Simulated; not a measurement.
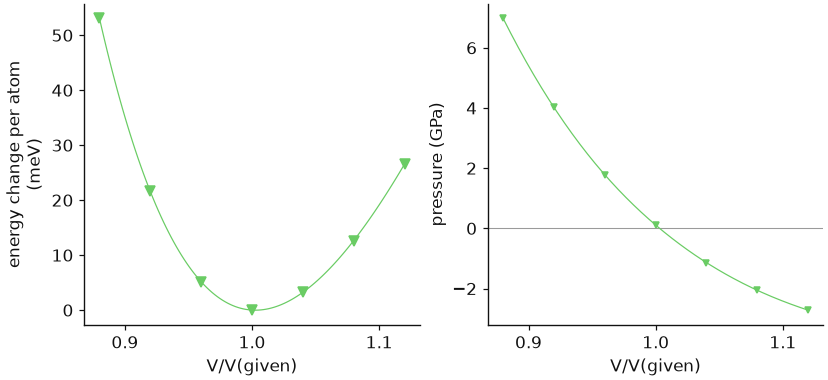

The picture above shows the energy change per atom and pressure against V/V(given) for Cd, space group Im-3m (No. 229).

Cell as given: a = 3.119 Å, b = 3.119 Å, c = 3.119 Å, α = 109.47°, β = 109.47°, γ = 109.47°; 1 atom.

Calculation: plane-wave DFT, scalar-relativistic PAW made under PBE with cores redone for the functional, no dispersion; the given relaxed cell is scaled uniformly, energy at zero smearing counts from the unscaled cell, pressure at the given Fermi-Dirac smearing is positive in compression. Level: PBE, no spin polarisation.

wave cutoff 420 eV; smearing width 0.1 eV; k mesh 14×14×14.

V(given) is 23.36 Å³/atom.

Question: Give the fitted equation-of-state parameters.

Answer: A third-order Birch–Murnaghan fit gives V0 = 23.42 Å³/atom, B0 = 35.1 GPa.

Question: Read off the course of the pressure.

Answer: It falls from 6.98 GPa at V/V(given) 0.88 to −2.72 GPa at 1.12, and changes sign near 1.00.

The computed values:

| V/V(given) | energy change per atom (meV) | pressure (GPa) |
| --- | --- | --- |
| 0.88 | 53.08 | 6.98 |
| 0.92 | 21.57 | 4.02 |
| 0.96 | 5.15 | 1.78 |
| 1.00 | 0.00 | 0.11 |
| 1.04 | 3.23 | −1.14 |
| 1.08 | 12.64 | −2.06 |
| 1.12 | 26.56 | −2.72 |

Timing: 7 timed runs behind this (PBE equation of state) took 1.9 to 3.2 s of wall time each (median 2.4 s), on one thread (processor not recorded). The program was a development build.
